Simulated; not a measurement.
System: rocksalt LaN, space group Fm-3m, 2 atoms in the primitive cell, relaxed with r2SCAN; unstrained, cubic a = 5.306 Å. The cell is sheared in the xy plane (engineering strain); symmetry fixes the atoms. Points keep the names of the unstrained cell; those that the strain makes unlike carry their directions on the cubic axes x, y, z. Level of theory: r2SCAN, built-in PAW set, no spin polarisation, no spin-orbit coupling, 8×8×8 k mesh, 500 eV cutoff, Fermi-Dirac smearing of 0.02 eV.

At 0 % the lowest conduction levels at the points plotted lie 0.20 eV (X), 3.05 eV (Γ), 3.72 eV (L [1−1−1]/[1−11]) and 3.72 eV (L [11−1]/[111]) above the valence top at X.

Q: How does each level move from −5.97 % to +5.25 %?

A: X stays within 0.01 eV, Γ goes from 2.68 through a maximum of 3.05 eV near 0 % to 2.72 eV, L [1−1−1]/[1−11] rises by 0.11 eV and L [11−1]/[111] falls by 0.11 eV. Unstrained, the L points are equivalent. At −5.97 % the lowest conduction level is 3.64 eV at L [1−1−1]/[1−11] and 3.76 eV at L [11−1]/[111] above the valence top, a splitting of 0.12 eV, or 20 meV for each 1 % of strain on average. The lowest is the one at X, over the whole range, so among these points the gap stays direct.

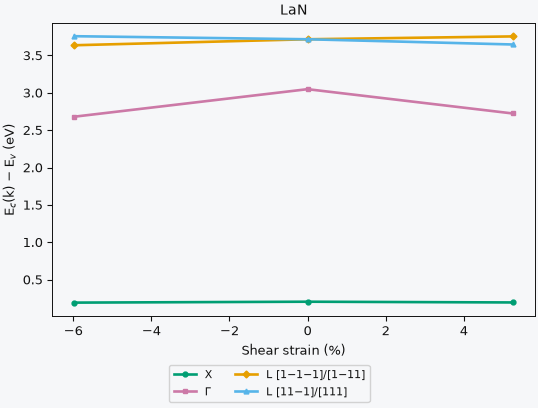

Lowest conduction level at each named k point, counted from the valence-band top at X.

```csv
strain,X (eV),Γ (eV),L [1−1−1]/[1−11] (eV),L [11−1]/[111] (eV)
−5.97 %,0.19,2.68,3.64,3.76
0 %,0.20,3.05,3.72,3.72
+5.25 %,0.19,2.72,3.75,3.65
```

Spin-orbit coupling is left out, which matters for La. The PAW data sets were made with another functional. Semilocal functionals put the empty 4f levels of La too low. LDA, GGA and most meta-GGA functionals understate gaps.

Timing: 3 timed runs behind this (r2SCAN single point; inputs of 2 atoms) took 1.8 to 2.5 s of wall time each, on 2 to 4 threads of AMD EPYC 7R43 (Zen 3) or Arm Neoverse V2 (where recorded). Launch command of the longest: `dft run input.yaml --threads 4 --pin off --max-ram 3686MiB --backend cpu --events-out ev --progress --plain --runs-dir out`. Some hosts were shared, and the program was a development build.
